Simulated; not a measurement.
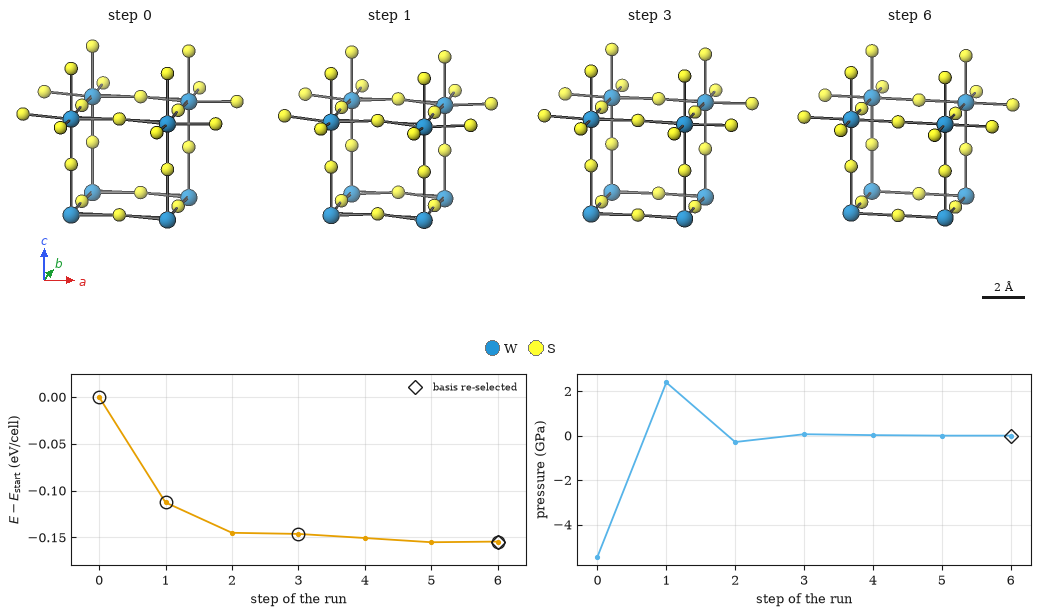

Frames of a relaxation of solid WS3 (a generated structure, set up in P4mm) (coarse preliminary run), marked on the history of the run. The picture is a ball-and-stick view of the cell of the calculation, seen slightly off an axis.

Computed with an electronic-structure code, DFT PBE, scalar-relativistic, plane waves, PAW.

Input file:
```yaml
crystal:
  lattice:
    - [4.8, 0.0, 0.0]
    - [0.0, 4.8, 0.0]
    - [0.0, 0.0, 4.8]
  atoms:
    - { symbol: W, position: [0.0, 0.0, 0.97297761] }
    - { symbol: S, position: [0.0, 0.5, 0.0] }
    - { symbol: S, position: [0.5, 0.0, 0.0] }
    - { symbol: S, position: [0.0, 0.0, 0.5] }
basis:
  ecutwfc: 420
kpoints:
  mp_grid: { grid: [4, 4, 4] }
hamiltonian:
  xc: pbe
scf:
  occupations: { method: gaussian, width: 0.1 }
  lower_state_search: "off"
output:
  forces: true
  stress: true
  eigenvalues: true
relax:
  adjacent_minimum: "off"
  f_tol: 0.04
  max_steps: 70
  cell: { stress_tol: 0.4 }
```

Launched with:
```bash
dft run input.yaml --threads 1 --pin off --max-ram 2048MiB --backend cpu --events-out ev --progress --plain --runs-dir out
```

What happens along the run?

Over 5 accepted moves (6 points after the start) the energy falls by 0.154 eV per cell of the calculation. Largest force component: 0.14 eV/Å at the start, 0.003 eV/Å at the end. The pressure goes from −5.44 to 0.00 GPa. At 1 point the geometry stayed and the basis and grid were re-selected for the new cell (energy shift of 0.7 meV per cell of the calculation at most each time). The atom that moves furthest relative to the cell is W1 (0.093 Å along +c). By element the largest moves are W 0.093 Å, S 0.032 Å. Cell: a = b = c 4.800 → 4.681 Å (−2.5 %). Volume −7.3 %. Some distances before and after: W1–S4 2.530 → 2.343 Å, W1–S4 (another image) 2.270 → 2.339 Å, W1–S2 2.404 → 2.340 Å. Among the angles between lasting bonds that change: S2–W1–S2 173.8° → 179.9°, W1–S2–W1 173.8° → 179.9°, S2–W1–S4 93.1° → 90.1°. The space group (tolerance 0.01 Å) goes from P4mm (No. 99) to Pm-3m (No. 221). The run took 22 s on 1 thread of Intel(R) Xeon(R) Platinum 8375C CPU @ 2.90GHz (Ice Lake), with other jobs on the host, peak memory 0.4 GiB. Energy changes below include the shifts from bases selected anew. From step 0 to 1: S4 moves most (0.06 Å), volume −9.3 %, energy −0.113 eV per cell of the calculation. From step 1 to 3: W1 moves most (0.08 Å), volume +2.3 %, energy −33.6 meV per cell of the calculation. From step 3 to 6: W1 moves most (0.05 Å), energy −8.2 meV per cell of the calculation.

```tsv
step	E − E(0), meV/atom	largest force component, eV/Å	pressure, GPa	volume, Å³/atom	note
0	0.00	0.1375	-5.44	27.648	
1	-28.15	0.2266	2.39	25.073	
2	-36.25	0.2487	-0.29	25.840	
3	-36.55	0.0247	0.06	25.662	
4	-37.64	0.0019	0.02	25.642	
5	-38.77	0.0030	0.00	25.642	
6	-38.59	0.0030	0.00	25.642	same geometry, new basis
```
